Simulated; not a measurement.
# AgI (zincblende type): from bands to localised orbitals, part 2 of 3

Aim: build maximally localised Wannier functions for AgI (zincblende type) from several sets of trial orbitals, and check spreads and centres, and how well the models interpolate the bands. The runs, in order: PBE, anion s p, 4×4×4; PBE, anion s p, 6×6×6; PBE, anion p, 4×4×4; PBE, metal d and anion p, 4×4×4; PBE, metal d, 4×4×4; r2SCAN, anion s p, 4×4×4; HSE06, anion s p, 4×4×4; HSE06, metal d, 4×4×4 (level, trial orbitals, Wannier mesh).

Plane waves, PAW; no spin-orbit coupling unless a run is so named. Earlier steps stand in the parts before.

### 5 PBE, metal d and anion p, 4×4×4

input.yaml

```yaml
crystal:
  lattice:
    - [0.0, 3.2885749494, 3.2885749494]
    - [3.2885749494, 0.0, 3.2885749494]
    - [3.2885749494, 3.2885749494, 0.0]
  atoms:
    - { symbol: Ag, position: [0.0, 0.0, 0.0] }
    - { symbol: I, position: [0.25, 0.25, 0.25] }
kpoints:
  mp_grid: { grid: [6, 6, 6] }
  band_path:
    path:
      - [[0.0, 0.0, 0.0], [-0.5, -0.5, -3.737967119029e-34], [-0.375, -0.375, 0.25]]
      - [[-0.375, -4.767182146928e-18, 0.375], [0.0, 0.0, 0.0], [-3.178121431285e-18, -3.178121431285e-18, 0.5], [-0.5, -0.25, 0.25], [-0.5, -0.5, -3.737967119029e-34]]
    npoints: 10
hamiltonian:
  xc: pbe
scf:
  occupations: { method: fixed }
  n_extra_bands: 6
output:
  forces: false
  stress: false
  eigenvalues: true
  wannier:
    kmesh: [4, 4, 4]
    projections: [{ species: Ag, l: d, shell: 4 }, { species: I, l: p, shell: 5 }]
    minimise: true
    write_hr: true
    conv_tol: 1.0e-08
    max_iter: 3000
  write_density: true
  write_potential: true
  elf: true
  volumetric_format: npy
```

On the command line:

```sh
$ dft run input.yaml --threads 4 --pin off --max-ram 3686MiB --backend cpu --events-out ev --progress --plain --runs-dir out
```

What it wrote:

```text
Warning: RAYON_NUM_THREADS=4 ignored (pool sized by the plan → 4); use --threads N
scf.n_extra_bands = 6 over 18 filled bands (N_el = 36.0): the run solves 24 bands
Engine: dft, aarch64-unknown-linux-gnu
Pseudopotentials: kind: paw
Pseudopotential: Ag, paw, valence charge 19, recommended cutoff 420 eV (normal), Ag.paw
Pseudopotential: I, paw, valence charge 17, recommended cutoff 420 eV (normal), I.paw
Functional definition: PBE
  parameter kappa = 0.804
  parameter beta = 0.06672455060314922
  exchange = pbe_x(kappa = kappa, mu = beta*pi^2/3)
  correlation = pbe_c(beta = beta)
Crystal: 2 atoms, lattice volume = 71.130 Å³
Basis set: ecut = 420 eV, 1411 PW (Γ)
Bands: 24, of which v1, the nominal top of the filled ones, is band 18 counted from 1 (17 counted from 0)
Symmetry: 24 space group operations
Space group: F-43m (ITA 216), of the structure as read, at distance tolerance 4.1e-5 Å
k-points: 16 of 216 (time reversal used)
Non-local potential: Ag, projectors of the file, l = 0: 3, l = 1: 2, l = 2: 2, l = 3: 1
Non-local potential: I, projectors of the file, l = 0: 2, l = 1: 2, l = 2: 2, l = 3: 2
PAW form: soft (Blöchl's): semilocal exchange-correlation on the pseudo side does not see the compensation charge
PAW one-centre angular grid: Ag, 590 points (default); XC on 64 Gauss nodes
PAW one-centre angular grid: I, 590 points (default); XC on 64 Gauss nodes
Initial density: superposition of atomic densities (neutral atoms: chi_scale 0, normalization atom), corrected by the library's trained network
Initial wavefunctions: pseudopotential atomic-orbital guess
Functional: x = pbe(κ = 0.804, μ = 0.2195149727645171), c = pbe(β = 0.06672455060314922)
SCF iter   1: F=—  HF=-15104.003039 eV  |F-HF|=—  |Δ(HF+E_count)|=         —  Δρ=9.14e-4  dr2=1.14e-3  ethr=1.77e-3  ⟨swp⟩=5.2  Hψ=1513  notcnv=0  defer=59
preconditioner: auto → none  [insulator: Δε(μ)=1.336 eV  Ē_g=10.844 eV  n_scr=14 (ndim 8)  ℏωp=18.7 eV  f_vac=0.234  ε∞_Penn≈4.0]
SCF iter   2: F=—  HF=-15104.003016 eV  |F-HF|=—  |Δ(HF+E_count)|=   2.31e-5  Δρ=6.14e-4  dr2=2.43e-4  ethr=3.16e-6  ⟨swp⟩=3.2  Hψ=828  notcnv=0  defer=61
SCF iter   3: F=—  HF=-15104.003063 eV  |F-HF|=—  |Δ(HF+E_count)|=   4.74e-5  Δρ=2.79e-4  dr2=4.92e-5  ethr=6.76e-7  ⟨swp⟩=2.0  Hψ=667  notcnv=0  defer=61
SCF iter   4: F=—  HF=-15104.003089 eV  |F-HF|=—  |Δ(HF+E_count)|=   2.53e-5  Δρ=9.59e-5  dr2=4.00e-6  ethr=1.37e-7  ⟨swp⟩=2.0  Hψ=514  notcnv=0  defer=60
iter 5 did not close the SCF: its close was put off for the readings that it lacked (scf_convergence_deferred on its scf_iter line)
SCF iter   5: F=-15104.003103 eV  HF=-15104.003103 eV  |F-HF|=4.79e-7  |Δ(HF+E_count)|=   1.40e-5  Δρ=1.35e-5  dr2=8.38e-8  ethr=1.11e-8  ⟨swp⟩=2.0  Hψ=528  notcnv=0  defer=62
SCF iter   6: F=-15104.003103 eV  HF=-15104.003103 eV  |F-HF|=8.41e-9  |Δ(HF+E_count)|=   5.57e-7  Δρ=2.81e-6  dr2=4.65e-9  ethr=2.33e-10  ⟨swp⟩=7.6  Hψ=1835  notcnv=0
SCF 1 converged in 6 iterations: F = -15104.003103 eV  dr2 = 4.65e-9
NSCF: frozen V_eff on 62 k-points
NSCF: frozen V_eff on 10 k-points
the Wannier pass solved 10 of the 64 points of its mesh, and has the states at the others by symmetry: states obtained by the crystal's operations at points that were solved too leave a residual of 2.63e-13 eV (read by the count's bands and the next), within 6.67e-6 eV
SCF converged after 6 iterations
Free energy (F): -15104.003103 eV
Harris-Foulkes:  -15104.003103 eV  (|F-HF|=8.41e-9)
Internal energy: -15104.003103 eV  (E = F + TS)
E sigma→0 (E₀):  -15104.003103 eV
Fermi energy:    6.256452 eV
--- Per-component energies (eV) ---
  E_band       = -794.156267
  E_kinetic    = 716.552007
  E_local      = -5592.524105  (includes V_loc(G=0)·N_el)
  E_nonlocal   = -7.995723
  E_hartree    = 2641.772379
  E_xc         = -311.294232
  E_vxc        = -361.242910  (∫ρ·V_xc dr)
  E_paw        = -8721.119610  (= ΣΔE_a)
  E_vpaw       = -832.495476  (= ΣTr[D̂ρ^β])
  E_aug_tail   = 0.000277  (compensation charges beyond the density's cutoff)
  E_ewald      = -3829.394097
  E_smearing   = -0.000000  (= −TS)
  E_closure    = 0.000000  (closes the sum)
  Σ components = -15104.003103   (vs F -15104.003103, Δ=0.00e0)
--- Band table (eV; the first three rows and the last of 16) ---
  k-point 0: bands = ["-84.1474", "-47.6647", "-47.6647", "-47.6647", "-38.4330", "-38.4330", "-38.4330", "-38.4303", "-38.4303", "-6.3466", "2.2601", "2.2601", "2.2601", "3.3477", "3.3477", "6.2565", "6.2565", "6.2565", "7.5971", "12.0883", "12.0883", "12.0883", "15.1331", "16.3629"]
  k-point 1: bands = ["-84.1474", "-47.6647", "-47.6647", "-47.6647", "-38.4330", "-38.4330", "-38.4330", "-38.4303", "-38.4303", "-6.2838", "2.2313", "2.3036", "2.3036", "3.3434", "3.3434", "5.2839", "6.0842", "6.0842", "8.4577", "11.8134", "12.3524", "12.3524", "15.6074", "15.6074"]
  k-point 2: bands = ["-84.1474", "-47.6648", "-47.6647", "-47.6647", "-38.4331", "-38.4330", "-38.4330", "-38.4303", "-38.4303", "-6.1531", "2.2542", "2.3862", "2.3862", "3.3553", "3.3553", "4.0667", "5.7525", "5.7525", "9.0070", "12.5136", "12.5860", "12.5860", "15.4111", "15.9290"]
  k-point 15: bands = ["-84.1474", "-47.6648", "-47.6647", "-47.6647", "-38.4332", "-38.4330", "-38.4329", "-38.4303", "-38.4302", "-5.9986", "2.2015", "2.6328", "2.7337", "3.3415", "3.5761", "3.5919", "4.3632", "4.7041", "10.6784", "10.8968", "13.5399", "13.7263", "16.0285", "17.7901"]
Wannier search: line search 1 of at most 3000: gauge-dependent spread (as the search counts it) 0.5206555 Å², largest recent change 5.9e-2 Å² and fall left 2.9e-5 Å² against conv_tol 1.0e-8 Å², 0 stops escaped
Wannier search: line search 100 of at most 3000: gauge-dependent spread (as the search counts it) 0.3971192 Å², largest recent change 5.4e-8 Å² and fall left 1.3e-9 Å² against conv_tol 1.0e-8 Å², 1 stop escaped
```

It took 2.5 s on 4 threads of Arm Neoverse V2, shared host; peak memory 0.35 GiB.

wannier.win names the bands that the functions span: 11-18 (counted from 1; 18 are filled).

The head of wannier.spreads.toml:

```toml
omega_i_ang2 = 10.37847898874739
omega_d_ang2 = 0.00797283224230471
omega_od_ang2 = 0.38914635030441597
omega_total_ang2 = 10.77559817129411
least_projectability = 0.8874332787152693
b_vectors_match_mmn = true
n_iter = 103
converged = true
rejected_fitted_steps = 0
```

The functions (centres in Å, on-site energies from the top of the filled bands):

```
n       x       y       z  spread (Å²)  on-site (eV)  nearest atoms  distance (Å)
1   0.018   0.020   0.002        0.780        -2.782            Ag1          0.03
2   0.012   0.019   0.014        0.771        -2.807            Ag1          0.03
3   0.002  -0.005  -0.027        0.764        -2.826            Ag1          0.03
4  -0.025  -0.009   0.007        0.766        -2.822            Ag1          0.03
5  -0.008  -0.026   0.003        0.767        -2.818            Ag1          0.03
6   1.761   1.705   1.584        2.309        -2.559             I2          0.14
7   1.584   1.705   1.761        2.309        -2.560             I2          0.14
8   1.584   1.528   1.584        2.309        -2.559             I2          0.14
```

The largest hoppings ⟨m, 0|H|n, R⟩, one of each Hermitian pair (moduli):

```
m  n      R  distance (Å)  |t| (eV)
6  1  0 0 1          2.73     0.785
7  2  1 0 0          2.72     0.630
5  8  0 0 0          2.73     0.566
4  8  0 0 0          2.73     0.446
7  5  1 0 0          2.70     0.439
3  8  0 0 0          2.73     0.437
8  4  0 1 0          2.85     0.417
7  2  0 1 0          2.86     0.397
```

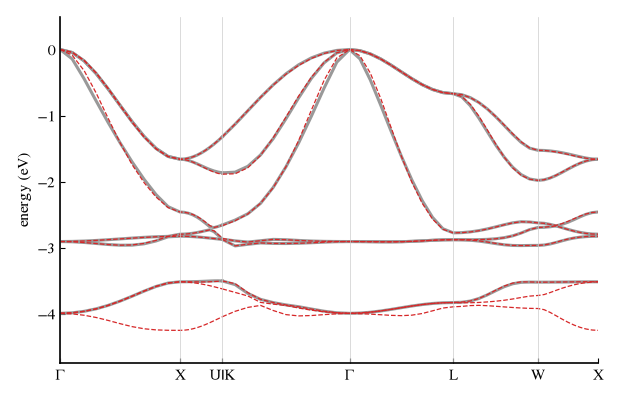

Computed bands near the gap (grey) and the bands interpolated from the model (red, dashed), from the top of the filled bands. Only the window of the computed bands is shown.

Along the path each interpolated band stays within 0.01, 0.01, 0.01, 0.01, 0.01, 0.12, 0.03, 0.01 eV of the nearest computed level, from the lowest band up.

### 6 PBE, metal d, 4×4×4

Changes to input.yaml since step 5:

```diff
@@ -26,3 +26,3 @@
     kmesh: [4, 4, 4]
-    projections: [{ species: Ag, l: d, shell: 4 }, { species: I, l: p, shell: 5 }]
+    projections: [{ species: Ag, l: d, shell: 4 }]
     minimise: true
@@ -31,5 +31 @@
     max_iter: 3000
-  write_density: true
-  write_potential: true
-  elf: true
-  volumetric_format: npy
```

On the command line:

```sh
$ dft run input.yaml --threads 4 --pin off --max-ram 3686MiB --backend cpu --events-out ev --progress --plain --runs-dir out
```

What it wrote:

```text
Warning: RAYON_NUM_THREADS=4 ignored (pool sized by the plan → 4); use --threads N
scf.n_extra_bands = 6 over 18 filled bands (N_el = 36.0): the run solves 24 bands
[... 9 set-up lines as earlier in the session ...]
Crystal: 2 atoms, lattice volume = 71.130 Å³
Basis set: ecut = 420 eV, 1411 PW (Γ)
Bands: 24, of which v1, the nominal top of the filled ones, is band 18 counted from 1 (17 counted from 0)
[... 2 set-up lines as earlier in the session ...]
k-points: 16 of 216 (time reversal used)
[... 8 set-up lines as earlier in the session ...]
SCF iter   1: F=—  HF=-15104.003039 eV  |F-HF|=—  |Δ(HF+E_count)|=         —  Δρ=9.14e-4  dr2=1.14e-3  ethr=1.77e-3  ⟨swp⟩=5.2  Hψ=1513  notcnv=0  defer=59
preconditioner: auto → none  [insulator: Δε(μ)=1.336 eV  Ē_g=10.844 eV  n_scr=14 (ndim 8)  ℏωp=18.7 eV  f_vac=0.234  ε∞_Penn≈4.0]
SCF iter   2: F=—  HF=-15104.003016 eV  |F-HF|=—  |Δ(HF+E_count)|=   2.31e-5  Δρ=6.14e-4  dr2=2.43e-4  ethr=3.16e-6  ⟨swp⟩=3.2  Hψ=828  notcnv=0  defer=61
SCF iter   3: F=—  HF=-15104.003063 eV  |F-HF|=—  |Δ(HF+E_count)|=   4.74e-5  Δρ=2.79e-4  dr2=4.92e-5  ethr=6.76e-7  ⟨swp⟩=2.0  Hψ=667  notcnv=0  defer=61
SCF iter   4: F=—  HF=-15104.003089 eV  |F-HF|=—  |Δ(HF+E_count)|=   2.53e-5  Δρ=9.59e-5  dr2=4.00e-6  ethr=1.37e-7  ⟨swp⟩=2.0  Hψ=514  notcnv=0  defer=60
iter 5 did not close the SCF: its close was put off for the readings that it lacked (scf_convergence_deferred on its scf_iter line)
SCF iter   5: F=-15104.003103 eV  HF=-15104.003103 eV  |F-HF|=4.79e-7  |Δ(HF+E_count)|=   1.40e-5  Δρ=1.35e-5  dr2=8.38e-8  ethr=1.11e-8  ⟨swp⟩=2.0  Hψ=528  notcnv=0  defer=62
SCF iter   6: F=-15104.003103 eV  HF=-15104.003103 eV  |F-HF|=8.41e-9  |Δ(HF+E_count)|=   5.57e-7  Δρ=2.81e-6  dr2=4.65e-9  ethr=2.33e-10  ⟨swp⟩=7.6  Hψ=1835  notcnv=0
SCF 1 converged in 6 iterations: F = -15104.003103 eV  dr2 = 4.65e-9
NSCF: frozen V_eff on 62 k-points
NSCF: frozen V_eff on 10 k-points
the Wannier pass solved 10 of the 64 points of its mesh, and has the states at the others by symmetry: states obtained by the crystal's operations at points that were solved too leave a residual of 2.63e-13 eV (read by the count's bands and the next), within 6.67e-6 eV
SCF converged after 6 iterations
Free energy (F): -15104.003103 eV
Harris-Foulkes:  -15104.003103 eV  (|F-HF|=8.41e-9)
Internal energy: -15104.003103 eV  (E = F + TS)
E sigma→0 (E₀):  -15104.003103 eV
Fermi energy:    6.256452 eV
--- Per-component energies (eV) ---
  E_band       = -794.156267
  E_kinetic    = 716.552007
  E_local      = -5592.524105  (includes V_loc(G=0)·N_el)
  E_nonlocal   = -7.995723
  E_hartree    = 2641.772379
  E_xc         = -311.294232
  E_vxc        = -361.242910  (∫ρ·V_xc dr)
  E_paw        = -8721.119610  (= ΣΔE_a)
  E_vpaw       = -832.495476  (= ΣTr[D̂ρ^β])
  E_aug_tail   = 0.000277  (compensation charges beyond the density's cutoff)
  E_ewald      = -3829.394097
  E_smearing   = -0.000000  (= −TS)
  E_closure    = 0.000000  (closes the sum)
  Σ components = -15104.003103   (vs F -15104.003103, Δ=0.00e0)
--- Band table (eV; the first three rows and the last of 16) ---
  k-point 0: bands = ["-84.1474", "-47.6647", "-47.6647", "-47.6647", "-38.4330", "-38.4330", "-38.4330", "-38.4303", "-38.4303", "-6.3466", "2.2601", "2.2601", "2.2601", "3.3477", "3.3477", "6.2565", "6.2565", "6.2565", "7.5971", "12.0883", "12.0883", "12.0883", "15.1331", "16.3629"]
  k-point 1: bands = ["-84.1474", "-47.6647", "-47.6647", "-47.6647", "-38.4330", "-38.4330", "-38.4330", "-38.4303", "-38.4303", "-6.2838", "2.2313", "2.3036", "2.3036", "3.3434", "3.3434", "5.2839", "6.0842", "6.0842", "8.4577", "11.8134", "12.3524", "12.3524", "15.6074", "15.6074"]
  k-point 2: bands = ["-84.1474", "-47.6648", "-47.6647", "-47.6647", "-38.4331", "-38.4330", "-38.4330", "-38.4303", "-38.4303", "-6.1531", "2.2542", "2.3862", "2.3862", "3.3553", "3.3553", "4.0667", "5.7525", "5.7525", "9.0070", "12.5136", "12.5860", "12.5860", "15.4111", "15.9290"]
  k-point 15: bands = ["-84.1474", "-47.6648", "-47.6647", "-47.6647", "-38.4332", "-38.4330", "-38.4329", "-38.4303", "-38.4302", "-5.9986", "2.2015", "2.6328", "2.7337", "3.3415", "3.5761", "3.5919", "4.3632", "4.7041", "10.6784", "10.8968", "13.5399", "13.7263", "16.0285", "17.7901"]
Wannier search: line search 1 of at most 3000: gauge-dependent spread (as the search counts it) 0.2545081 Å², largest recent change 7.8e-3 Å² and fall left 2.4e-6 Å² against conv_tol 1.0e-8 Å², 0 stops escaped
```

Wall time 2.4 s (4 threads of Arm Neoverse V2, shared host); peak memory 0.34 GiB.

wannier.win names the bands that the functions span: combinations of 11-18 (counted from 1; 18 are filled). Combinations are drawn from entangled bands, so such a model needn't follow any one band.

The head of wannier.spreads.toml:

```toml
omega_i_ang2 = 7.460411440283277
omega_d_ang2 = 0.03703108384946575
omega_od_ang2 = 0.16079384757056692
omega_total_ang2 = 7.6582363717033095
least_projectability = 0.8878218977667963
b_vectors_match_mmn = true
n_iter = 24
converged = true
rejected_fitted_steps = 1
```

The functions (centres in Å, on-site energies from the top of the filled bands):

```
n       x       y       z  spread (Å²)  on-site (eV)  nearest atoms  distance (Å)
1   0.000   0.000   0.000        1.280        -2.969            Ag1          0.00
2   0.093   0.047   0.047        1.700        -3.270            Ag1          0.11
3  -0.047   0.047  -0.093        1.700        -3.270            Ag1          0.11
4   0.000   0.000   0.000        1.280        -2.969            Ag1          0.00
5  -0.047  -0.093   0.047        1.700        -3.270            Ag1          0.11
```

The largest hoppings ⟨m, 0|H|n, R⟩, one of each Hermitian pair (moduli):

```
m  n       R  distance (Å)  |t| (eV)
2  2   1 0 0          4.65     0.152
5  5  1 0 -1          4.65     0.152
3  3  1 -1 0          4.65     0.152
2  5   0 0 1          4.45     0.143
2  3   0 1 0          4.45     0.143
5  3  0 1 -1          4.45     0.143
3  3   0 1 0          4.65     0.087
3  3  0 1 -1          4.65     0.087
```

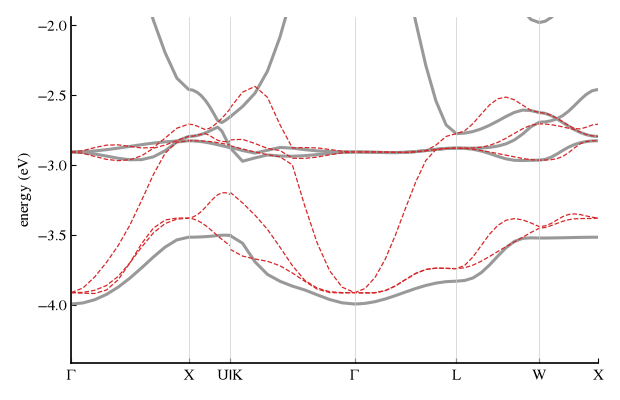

Computed bands near the gap (grey) and the bands interpolated from the model (red, dashed), from the top of the filled bands. Only the window of the computed bands is shown.

Along the path each interpolated band stays within 0.17, 0.33, 0.43, 0.08, 0.19 eV of the nearest computed level, from the lowest band up.

### 7 r2SCAN, anion s p, 4×4×4

Changes to input.yaml since step 6:

```diff
@@ -16,3 +16,3 @@
 hamiltonian:
-  xc: pbe
+  xc: r2scan
 scf:
@@ -26,3 +26,3 @@
     kmesh: [4, 4, 4]
-    projections: [{ species: Ag, l: d, shell: 4 }]
+    projections: [{ species: I, l: s, shell: 5 }, { species: I, l: p, shell: 5 }]
     minimise: true
```

On the command line:

```sh
$ dft run input.yaml --threads 4 --pin off --max-ram 3686MiB --backend cpu --events-out ev --progress --plain --runs-dir out
```

What it wrote, shortened:

```text
Warning: RAYON_NUM_THREADS=4 ignored (pool sized by the plan → 4); use --threads N
scf.n_extra_bands = 6 over 18 filled bands (N_el = 36.0): the run solves 24 bands
[...]
[... 1 set-up line as earlier in the session ...]
Pseudopotential: Ag, paw, valence charge 19, recommended cutoff 500 eV (meta_gga), Ag.paw
Pseudopotential: I, paw, valence charge 17, recommended cutoff 500 eV (meta_gga), I.paw
Functional definition: r2SCAN
[...]
Crystal: 2 atoms, lattice volume = 71.130 Å³
[...]
SCF converged after 6 iterations
Free energy (F): -15132.583342 eV
[...]
E sigma→0 (E₀):  -15132.583342 eV
Fermi energy:    5.969914 eV
[...]
--- Band table (eV; the first three rows and the last of 16) ---
[... band rows left out ...]
[...]
Wannier search: line search 1 of at most 3000: gauge-dependent spread (as the search counts it) 2.4260114 Å², largest recent change 1.6e-2 Å² and fall left 7.1e-5 Å² against conv_tol 1.0e-8 Å², 0 stops escaped
```

It took 4.4 s on 4 threads of Arm Neoverse V2, shared host; peak memory 0.51 GiB.

wannier.win names the bands that the functions span: 10, combinations of 11-18 (counted from 1; 18 are filled). Combinations are drawn from entangled bands, so such a model needn't follow any one band.

The head of wannier.spreads.toml:

```toml
omega_i_ang2 = 10.775982012205972
omega_d_ang2 = 0.01815767004516667
omega_od_ang2 = 0.7510370492295211
omega_total_ang2 = 11.54517673148066
least_projectability = 0.8322367059635895
b_vectors_match_mmn = true
n_iter = 20
converged = true
rejected_fitted_steps = 1
```

The functions (centres in Å, on-site energies from the top of the filled bands):

```
n      x      y      z  spread (Å²)  on-site (eV)  nearest atoms  distance (Å)
1  1.223  2.066  2.066        2.886        -4.722             I2          0.73
2  2.066  2.066  1.223        2.886        -4.722             I2          0.73
3  1.223  1.223  1.223        2.886        -4.722             I2          0.73
4  2.066  1.223  2.066        2.886        -4.722             I2          0.73
```

Along the path each interpolated band stays within 0.01, 0.74, 0.58, 0.24 eV of the nearest computed level, from the lowest band up.

[end of part 2 of 3]
